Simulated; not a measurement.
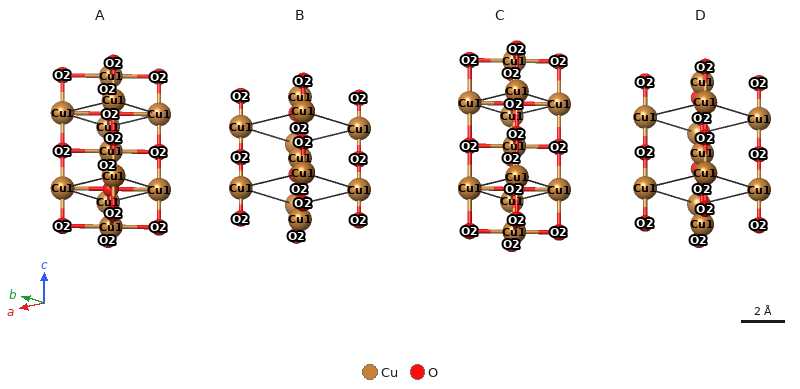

4 geometries from one relaxation of solid CuO (a generated structure, set up in I4/mmm) (coarse preliminary run), in shuffled order. Style: ball-and-stick. Shown: the conventional cell (2 times the calculation's cell), from a free direction. Lengths and directions refer to the drawn axes.

These are results of an electronic-structure code, DFT PBE, scalar-relativistic, plane waves, PAW, not measurements. Settings: plane-wave cutoff 420 eV; k-point mesh 8 × 8 × 8; occupations gaussian; smearing width 0.1 eV; collinear spin; cell and atoms relaxed; force threshold 0.04 eV/Å; at most 70 steps.

Order the frames from highest to lowest energy.

B, D, A, C. They are steps 0, 4, 7, 17, at +2.347 eV per cell of the calculation, +0.430 eV per cell of the calculation, +0.202 eV per cell of the calculation relative to the last. Over 13 accepted moves (17 points after the start) the energy falls by 2.347 eV per cell of the calculation. All forces vanish by symmetry, so only the cell relaxes. The pressure goes from 75.02 to 0.03 GPa. The line search rejected the trial step at point 8 of the run, counted from 0. The SCF was repeated 3 times at an unchanged geometry on a basis and grid sized afresh for the cell, which shifted the energy by 0.104 eV per cell of the calculation at most. No atom moves by more than 0.005 Å relative to the cell. The volume changes by −20.1 %, with a = b 3.977 → 3.008 Å (−24.4 %), c 3.021 → 4.218 Å (+39.6 %). Among the contacts that change: Cu1–O2 2.812 → 2.127 Å, Cu1–O2 (another image) 1.510 → 2.109 Å. New near contacts form: Cu1–O2 (2.81 → 2.13 Å). The space group, which depends on the tolerance, stays I4/mmm (No. 139). The program noted that the starting moments weren't kept. The run may lie on a higher electronic state than the lowest, so the end point isn't shown to be the ground-state structure.

Run time: the PBE cell relaxation behind this (2 atoms in its input) needed 37 s of wall time on one thread of Intel Xeon 6975P-C (Granite Rapids), with a peak memory of 0.38 GiB. The command was `dft run input.yaml --threads 1 --pin off --max-ram 2560MiB --backend cpu --events-out ev --progress --plain --runs-dir out`. The host was shared, and the program was a development build.
